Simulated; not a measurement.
```
Cu O
1.0
    -2.10249    0.00529   -2.10095
    -2.10321   -2.12172    0.00601
    -2.13360    0.02439    2.13207
Cu O
1 1
Direct
  0.94334 0.01160 0.02101
  0.49167 0.92554 0.45137
```

Space group P1; a generated structure, not necessarily the stable one; not relaxed (largest force 1.3 eV/Å); computed pressure about 13 GPa in this cell; not the lowest SCF solution found, which lies 2 meV/atom lower; Hubbard U of 2.52 eV on Cu d only; the program warned that no starting moments were given; spin-polarised, but the moments vanished.

All numbers below come from an electronic-structure code, DFT, PAW plane waves, PBE+U.

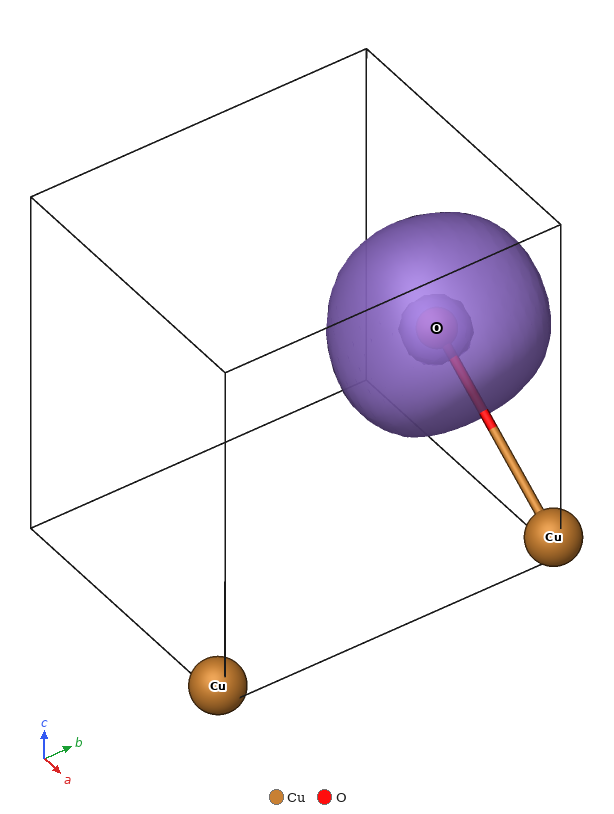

CuO. Isosurface of the ELF at 0.6 (purple), seen at an oblique angle. Core shells are left out. Sticks mark near contacts.

Q: Where are the electrons localised?

A: At this value the surface marks out one region wrapped around O (its valence shell), counted in one cell of 2 atoms. Regions shared between cells count once. Along the contacts the grid gives the following. Cu–O (1.89 Å): the ELF peaks at about 0.80 in the valence shell of O, 0.6 Å from its nucleus, and is about 0.20 at the midpoint (no shared electron pair shows on this line). Cu–O (1.99 Å): the ELF peaks at about 0.80 in the valence shell of O, 0.6 Å from its nucleus, and is about 0.20 at the midpoint: no localised pair shows between them.

Q: How much charge does the calculation move between the atoms?

A: Electrons move from Cu towards O. Bader charges: Cu +1.01 and O −1.01 e.

The run behind this (2 atoms in its input) took 19 s (wall time) on one thread (processor not recorded). The program was a development build.
